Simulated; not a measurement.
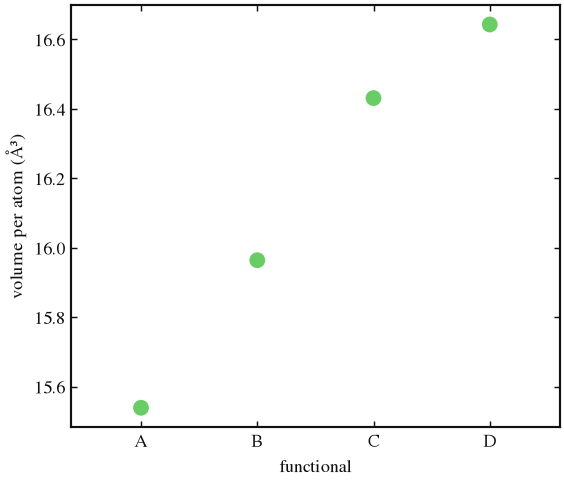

Plotted: volume per atom by functional for La₂O₃. The labels are replaced by letters. In alphabetical order the cases are: LDA; PBE; PBEsol; r2SCAN.

Calculation: relaxed lattice of one prototype by several density functionals, zero stress, symmetry kept, spin-unpolarised plane waves.

- prototype: A-type La2O3
- atoms in cell: 5
- periodic directions: 3

Which letter stands for which functional?

Answer. A: LDA (15.5 Å³); B: PBEsol (16.0 Å³); C: r2SCAN (16.4 Å³); D: PBE (16.6 Å³).

Run times: 4 timed runs behind this (inputs of 5 atoms) took 11 to 20 s of wall time each, on 2 threads of AMD EPYC 7R13 (Zen 3). The hosts were shared, and the program was a development build.
